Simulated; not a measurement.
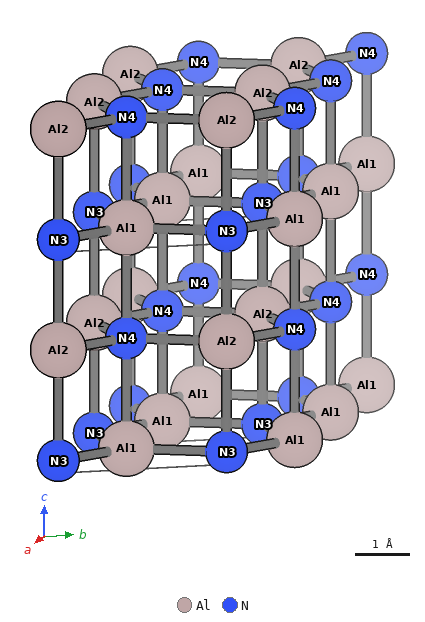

Fig. 1: The input geometry of run A (ball-and-stick view of the cell of the calculation, repeated 3 × 2 × 2, seen slightly off an axis; atoms are numbered from 1 in the order of the input). Near neighbours in the crystal (not all of them lie inside the picture): Al has 5 N at 1.91 to 2.09 Å; N has 5 Al at 1.91 to 2.09 Å.

# What a change does: geometry relaxation on AlN

System: AlN (P6₃/mmc, 4 atoms in the cell).
Method of run A: DFT, r2SCAN, plane waves, PAW, no spin polarisation.

The structure was built on a prototype by a generator. The geometry comes from this level: PBE. Text and figures count atoms from 1; the logs count them from 0 in places.

Input, run A:
```yaml
crystal:
  lattice:
    - [3.3144687359, 0.0, 0.0]
    - [-1.657234368, 2.8704141254, 0.0]
    - [0.0, 0.0, 4.1862269413]
  atoms:
    - { symbol: Al, position: [0.3333333333, 0.6666666667, 0.25] }
    - { symbol: Al, position: [0.6666666667, 0.3333333333, 0.75] }
    - { symbol: "N", position: [0.6666666667, 0.3333333333, 0.25] }
    - { symbol: "N", position: [0.3333333333, 0.6666666667, 0.75] }
kpoints:
  mp_grid: { grid: [12, 12, 6] }
hamiltonian:
  xc: r2scan
scf:
  occupations: { method: fermi_dirac, width: 0.02 }
relax:
  f_tol: 0.005
  cell: {}
output:
  write_density: true
  write_potential: true
  elf: true
  volumetric_format: npy
```

Launched with:
```bash
dft run input.yaml --threads 2 --pin off --max-ram 2211MiB --backend cpu --events-out ev --progress --plain --runs-dir out
```

Hardware: 2 threads of Arm Neoverse N1, 90 GiB of memory available, shared host.

Output, shortened to warnings, some set-up lines, iterations and results (run A):
```
Basis set: ecut = 500 eV, 999 PW (Γ), exchange–correlation on 100×100×128 points (64 copies of the dense FFT grid, shifted against one another)
Symmetry: 24 space group operations
k-points: 76 of 864
Initial density: superposition of atomic densities (neutral atoms: chi_scale 0, normalization atom), corrected by the library's trained network
[...]
SCF iter   1: F=—  HF=-1856.338531 eV  |F-HF|=—  |Δ(HF+E_count)|=         —  Δρ=8.02e-3  dr2=2.78e-2  dr2_τ=3.12e-1  ethr=1.77e-3  ⟨swp⟩=6.3  Hψ=6267  notcnv=0
SCF iter   2: F=—  HF=-1856.504465 eV  |F-HF|=—  |Δ(HF+E_count)|=   1.66e-1  Δρ=4.99e-3  dr2=4.27e-3  dr2_τ=5.34e-4  ethr=1.74e-4  ⟨swp⟩=3.0  Hψ=2684  notcnv=0
SCF iter   3: F=—  HF=-1856.505003 eV  |F-HF|=—  |Δ(HF+E_count)|=   5.39e-4  Δρ=1.39e-3  dr2=4.05e-4  dr2_τ=6.72e-5  ethr=2.67e-5  ⟨swp⟩=3.0  Hψ=1718  notcnv=0
SCF iter   4: F=—  HF=-1856.505006 eV  |F-HF|=—  |Δ(HF+E_count)|=   2.74e-6  Δρ=1.87e-4  dr2=1.42e-5  dr2_τ=1.02e-6  ethr=2.53e-6  ⟨swp⟩=2.3  Hψ=1565  notcnv=0
SCF iter   5: F=—  HF=-1856.505003 eV  |F-HF|=—  |Δ(HF+E_count)|=   2.89e-6  Δρ=6.73e-5  dr2=1.94e-6  dr2_τ=1.15e-7  ethr=8.86e-8  ⟨swp⟩=2.0  Hψ=1461  notcnv=0
[... 31 lines ...]
SCF iter   3: F=—  HF=-1856.521808 eV  |F-HF|=—  |Δ(HF+E_count)|=   5.14e-8  Δρ=1.00e-6  dr2=2.49e-10  dr2_τ=6.12e-11  ethr=9.04e-11  ⟨swp⟩=2.0  Hψ=1520  notcnv=0
SCF iter   4: F=—  HF=-1856.521808 eV  |F-HF|=—  |Δ(HF+E_count)|=  1.41e-10  Δρ=5.23e-7  dr2=5.32e-11  dr2_τ=1.31e-11  ethr=1.00e-12  ⟨swp⟩=6.3  Hψ=4431  notcnv=0
SCF iter   5: F=-1856.521808 eV  HF=-1856.521808 eV  |F-HF|=1.82e-12  |Δ(HF+E_count)|=  1.07e-11  Δρ=1.83e-7  dr2=5.70e-12  dr2_τ=6.13e-13  ethr=1.00e-12  ⟨swp⟩=5.0  Hψ=3546  …
SCF 6 converged in 5 iterations: F = -1856.521808 eV  dr2 = 5.70e-12
relax step   6: F+E_penalty+E_count = -1856.52180796 eV  Δ(F+E_penalty+E_count) = +2.114e-4 eV  max|allowed force component| = 1.185e-16 eV/Å  Δτ_max = 0.0000 Å  P = +0.005 …
basis re-selected at this cell: Δ(F+E_penalty+E_count) = +2.114e-4 eV, ΔP = +0.005 GPa vs the last step (what re-selecting the basis moved, of the pressure what is left beyond the Pulay correction that the steps carried, after the strain that the cell walked since its last selection, with what the …
SCF converged after 5 iterations
Free energy (F): -1856.521808 eV
Harris-Foulkes:  -1856.521808 eV  (|F-HF|=1.82e-12)
Internal energy: -1856.521808 eV  (E = F + TS)
E sigma→0 (E₀):  -1856.521808 eV
Fermi energy:    11.101945 eV
--- Per-component energies (eV) ---
  E_band       = 36.092562
  E_kinetic    = 324.837112
  E_local      = -431.484870  (includes V_loc(G=0)·N_el)
  E_nonlocal   = 107.355088
  E_hartree    = 154.780693
  E_xc         = -198.981109
  E_vxc        = -240.362840  (∫ρ·V_xc dr)
  E_paw        = -1204.616303  (= ΣΔE_a)
  E_vpaw       = -46.769850  (= ΣTr[D̂ρ^β])
  E_aug_tail   = 0.000040  (compensation charges beyond the density's cutoff)
  E_vtau       = 12.956453  (kinetic-family band-sum trace: ∫τ·v_τ [+ j·A + Jᵃ·Aᵃ] dr)
  E_ewald      = -608.233113
  E_core_change = -0.179345  (= ΣΔE_core)
  E_smearing   = -0.000000  (= −TS)
  E_closure    = 0.000000  (closes the sum)
  Σ components = -1856.521808   (vs F -1856.521808, Δ=0.00e0)
--- Forces (eV/Å), atoms counted from 1 ---
  atom   1  Al     0.00000000     0.00000000    -0.00000000
  atom   2  Al    -0.00000000    -0.00000000     0.00000000
  atom   3  N      0.00000000     0.00000000    -0.00000000
  atom   4  N     -0.00000000    -0.00000000     0.00000000
  max |Σ_I F_I| component: 3.70e-17 eV/Å
--- Stress (GPa, compression-positive) ---
        0.007088       0.000000      -0.000000
        0.000000       0.007088       0.000000
       -0.000000       0.000000      -0.000282
  P = ⅓ Tr σ = 0.0046 GPa (0.046 kbar)
--- Relaxed structure (5 steps of the walk, 5 accepted, 1 SCFs on fresh bases) ---
  F+E_penalty+E_count = -1856.52180796 eV   max|allowed force component| = 1.185e-16 eV/Å   (the final SCF, on the basis selected at the relaxed cell)
  cell:  # Å, volume = 38.8350 Å³
    - [3.2923469532719447, 2.8674842309646936e-11, 2.8661389307732283e-33]
    - [-1.6461734766608056, 2.8512560995914646, -1.8916747607841737e-33]
    - [3.619979238134181e-33, -6.688323562644739e-34, 4.136958559727583]
  atoms:
[...]
```

Run B used a changed input.

The two runs side by side:

| quantity | run A | run B |
| --- | --- | --- |
| outcome | converged | converged |
| free energy per atom (eV) | −464.1305 | −452.8881 |
| gap on the mesh (eV) | 4.03 | 3.32 |
| pressure (GPa) | 0.00 | 0.00 |
| volume per atom (Å³) | 9.71 | 9.77 |
| largest force (eV/Å) | 0.000 | 0.000 |
| SCF iterations | 29 | 35 |
| irreducible k-points | 76 | 76 |
| wall time (shared host) | 25 s | 15 s |

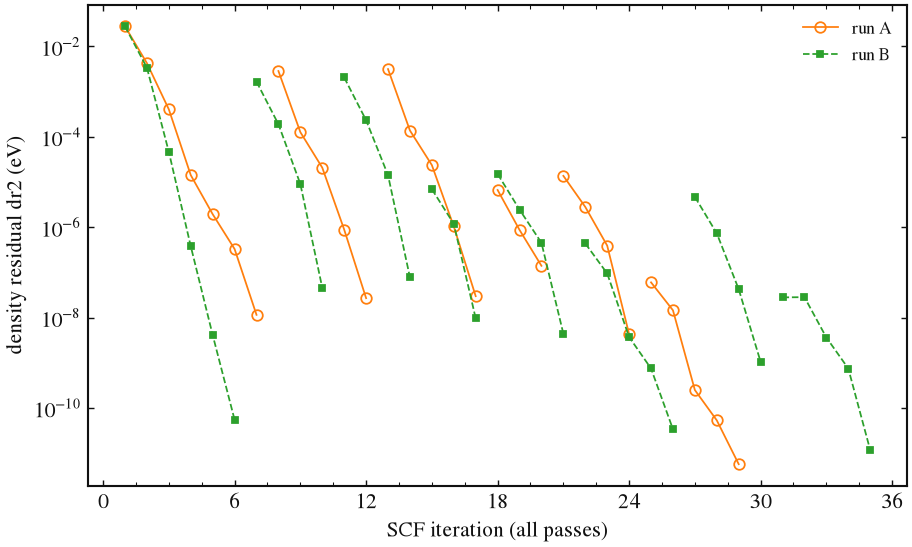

Fig. 2: Convergence of the two runs: density residual dr2 against the SCF iteration. A break in a curve parts two SCF passes. Run A takes 29 iterations in all, and run B takes 35.

Which change of the input explains these differences?

The change (lines with − go, lines with + come):
```diff
-  xc: r2scan
+  xc: pbesol
```

The total energies belong to different methods, so their difference says nothing on which is more stable or more accurate. The gap on the mesh goes from 4.03 to 3.32 eV. The volume per atom goes from 9.71 to 9.77 Å³. The functional changes from r2SCAN to PBEsol. The SCF takes 35 iterations over all geometry steps against 29. The default cutoff goes from 500 to 420 eV with the change. On the same kind of shared host run B took about 0.58 times as long.

Output, shortened to warnings, some set-up lines, iterations and results (run B):
```
Basis set: ecut = 420 eV, 769 PW (Γ), exchange–correlation on 48×48×60 points (8 copies of the dense FFT grid, shifted against one another)
Symmetry: 24 space group operations
k-points: 76 of 864
Initial density: superposition of atomic densities (neutral atoms: chi_scale 0, normalization atom), corrected by the library's trained network
[...]
SCF iter   1: F=—  HF=-1811.551471 eV  |F-HF|=—  |Δ(HF+E_count)|=         —  Δρ=8.26e-3  dr2=2.78e-2  ethr=1.77e-3  ⟨swp⟩=6.3  Hψ=6141  notcnv=0
SCF iter   2: F=—  HF=-1811.544396 eV  |F-HF|=—  |Δ(HF+E_count)|=   7.07e-3  Δρ=3.35e-3  dr2=3.39e-3  ethr=1.74e-4  ⟨swp⟩=2.4  Hψ=2301  notcnv=0
SCF iter   3: F=—  HF=-1811.543370 eV  |F-HF|=—  |Δ(HF+E_count)|=   1.03e-3  Δρ=5.80e-4  dr2=4.63e-5  ethr=2.12e-5  ⟨swp⟩=2.1  Hψ=1681  notcnv=0
SCF iter   4: F=—  HF=-1811.543241 eV  |F-HF|=—  |Δ(HF+E_count)|=   1.29e-4  Δρ=4.95e-5  dr2=3.79e-7  ethr=2.90e-7  ⟨swp⟩=2.5  Hψ=1530  notcnv=0
SCF iter   5: F=-1811.543241 eV  HF=-1811.543241 eV  |F-HF|=1.12e-9  |Δ(HF+E_count)|=   1.95e-7  Δρ=4.75e-6  dr2=4.11e-9  ethr=2.37e-9  ⟨swp⟩=1.1  Hψ=946  notcnv=0
[... 41 lines ...]
SCF iter   3: F=—  HF=-1811.552228 eV  |F-HF|=—  |Δ(HF+E_count)|=   7.46e-9  Δρ=3.77e-6  dr2=3.62e-9  ethr=1.75e-10  ⟨swp⟩=2.1  Hψ=1442  notcnv=0
SCF iter   4: F=—  HF=-1811.552228 eV  |F-HF|=—  |Δ(HF+E_count)|=  4.81e-10  Δρ=1.82e-6  dr2=7.46e-10  ethr=2.26e-11  ⟨swp⟩=2.0  Hψ=1380  notcnv=0
SCF iter   5: F=-1811.552228 eV  HF=-1811.552228 eV  |F-HF|=6.14e-12  |Δ(HF+E_count)|=  7.96e-12  Δρ=2.04e-7  dr2=1.17e-11  ethr=1.00e-12  ⟨swp⟩=4.0  Hψ=4378  notcnv=0
SCF 8 converged in 5 iterations: F = -1811.552228 eV  dr2 = 1.17e-11
relax step   8: F+E_penalty+E_count = -1811.55222762 eV  Δ(F+E_penalty+E_count) = +6.403e-5 eV  max|allowed force component| = 7.344e-17 eV/Å  Δτ_max = 0.0000 Å  P = -0.000 …
basis re-selected at this cell: Δ(F+E_penalty+E_count) = +6.403e-5 eV, ΔP = -0.001 GPa vs the last step (what re-selecting the basis moved, of the pressure what is left beyond the Pulay correction that the steps carried, after the strain that the cell walked since its last selection, with what the …
SCF converged after 5 iterations
Free energy (F): -1811.552228 eV
Harris-Foulkes:  -1811.552228 eV  (|F-HF|=6.14e-12)
Internal energy: -1811.552228 eV  (E = F + TS)
E sigma→0 (E₀):  -1811.552228 eV
Fermi energy:    10.748231 eV
--- Per-component energies (eV) ---
  E_band       = 41.292200
  E_kinetic    = 320.945909
  E_local      = -429.349056  (includes V_loc(G=0)·N_el)
  E_nonlocal   = 110.106340
  E_hartree    = 151.280948
  E_xc         = -202.640444
  E_vxc        = -216.674511  (∫ρ·V_xc dr)
  E_paw        = -1155.146775  (= ΣΔE_a)
  E_vpaw       = -46.298627  (= ΣTr[D̂ρ^β])
  E_aug_tail   = 0.000187  (compensation charges beyond the density's cutoff)
  E_ewald      = -606.843813
  E_core_change = 0.094476  (= ΣΔE_core)
  E_smearing   = -0.000000  (= −TS)
  E_closure    = -0.000000  (closes the sum)
  Σ components = -1811.552228   (vs F -1811.552228, Δ=0.00e0)
--- Forces (eV/Å), atoms counted from 1 ---
  atom   1  Al     0.00000000     0.00000000     0.00000000
  atom   2  Al    -0.00000000    -0.00000000    -0.00000000
  atom   3  N      0.00000000     0.00000000     0.00000000
  atom   4  N     -0.00000000    -0.00000000    -0.00000000
  max |Σ_I F_I| component: 1.85e-17 eV/Å
--- Stress (GPa, compression-positive) ---
       -0.000414      -0.000000       0.000000
       -0.000000      -0.000414       0.000000
        0.000000       0.000000      -0.000282
  P = ⅓ Tr σ = -0.0004 GPa (-0.004 kbar)
--- Relaxed structure (6 steps of the walk, 6 accepted, 2 SCFs on fresh bases) ---
  F+E_penalty+E_count = -1811.55222762 eV   max|allowed force component| = 7.344e-17 eV/Å   (the final SCF, on the basis selected at the relaxed cell)
  cell:  # Å, volume = 39.0916 Å³
    - [3.301603479543892, 2.875546289308391e-11, 3.4269052432507844e-34]
    - [-1.650801739796849, 2.859272486493729, -8.72822188747283e-34]
    - [5.115188053885255e-34, -7.082568074610355e-34, 4.140980375135462]
  atoms:
    - { symbol: Al, position: [0.3333333333333333, 0.6666666666666667, 0.25] }
[...]
```
